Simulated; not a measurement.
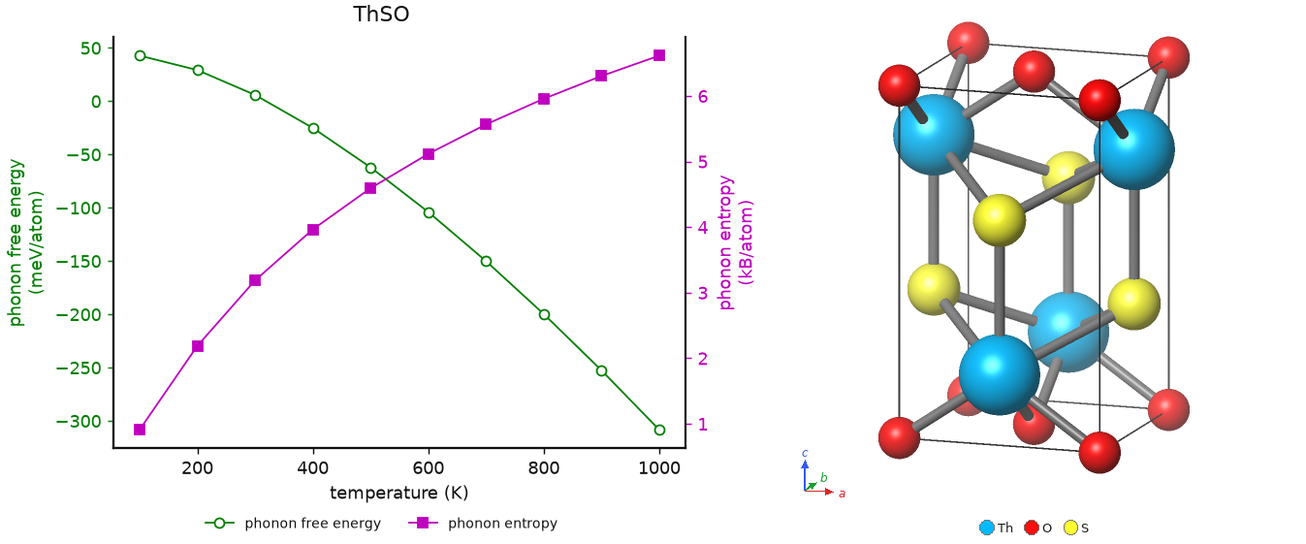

Figure. Phonon free energy and phonon entropy against temperature for ThSO, space group P4/nmm (No. 129) (cell built by us, not taken from a database). The conventional cell is drawn beside the plot.

The phonon free energy falls from 43 meV/atom at temperature 100 K to −308 meV/atom at 1000 K. The phonon entropy rises from 0.910 kB/atom at temperature 100 K to 6.616 kB/atom at 1000 K. The zero point phonon energy is 45.6 meV/atom.

Method: plane-wave density functional theory, PAW datasets, Gaussian smearing 0.05 eV: harmonic lattice thermodynamics at fixed volume from displacements in the supercell given; kB is Boltzmann's constant. Level: PBEsol, no spin polarisation.

PAW set soft_2; wave cutoff 420 eV; k mesh of unit cell 6×6×4; supercell (2, 2, 1).

Cell as given: a = 3.937 Å, b = 3.937 Å, c = 6.695 Å, α = 90.00°, β = 90.00°, γ = 90.00°; 6 atoms.

Input of the run:
```
crystal:
  lattice:
    - [3.9365859922, 0.0, 0.0]
    - [0.0, 3.9365859922, 0.0]
    - [0.0, 0.0, 6.6952349663]
  atoms:
    - { symbol: Th, position: [0.5, 0.0, 0.2003183876] }
    - { symbol: Th, position: [0.0, 0.5, 0.7996816124] }
    - { symbol: O, position: [0.0, 0.0, 0.0] }
    - { symbol: O, position: [0.5, 0.5, 0.0] }
    - { symbol: S, position: [0.5, 0.0, 0.6381677032] }
    - { symbol: S, position: [0.0, 0.5, 0.3618322968] }
basis:
  ecutwfc: 420
  ecutrho_ratio: 4
kpoints:
  mp_grid: { grid: [6, 6, 4] }
hamiltonian:
  xc: pbesol
scf:
  occupations: { method: gaussian, width: 0.05 }
output: {}
phonons:
  method: fd
  supercell: [2, 2, 1]
  qpath:
    path:
      - [[0.0, 0.0, 0.0], [0.0, 0.5, 0.0], [0.5, 0.5, 0.0], [0.0, 0.0, 0.0], [0.0, 0.0, 0.5], [0.0, 0.5, 0.5], [0.5, 0.5, 0.5], [0.0, 0.0, 0.5]]
      - [[0.0, 0.5, 0.0], [0.0, 0.5, 0.5]]
      - [[0.5, 0.5, 0.0], [0.5, 0.5, 0.5]]
    npoints: 6
  temperatures: { t_min: 0, t_max: 1000, t_step: 100 }
```

Launched with:
```bash
dft run input.yaml --threads 4 --pin off --max-ram 8192MiB --backend cpu --events-out ev --progress --plain --runs-dir out
```

Time and hardware: the PBEsol phonon run behind this took 1.8 min of wall time on 4 threads of Arm Neoverse V1, with a peak memory of 1.6 GiB. The host was shared, so the time is rough. The program was a development build.
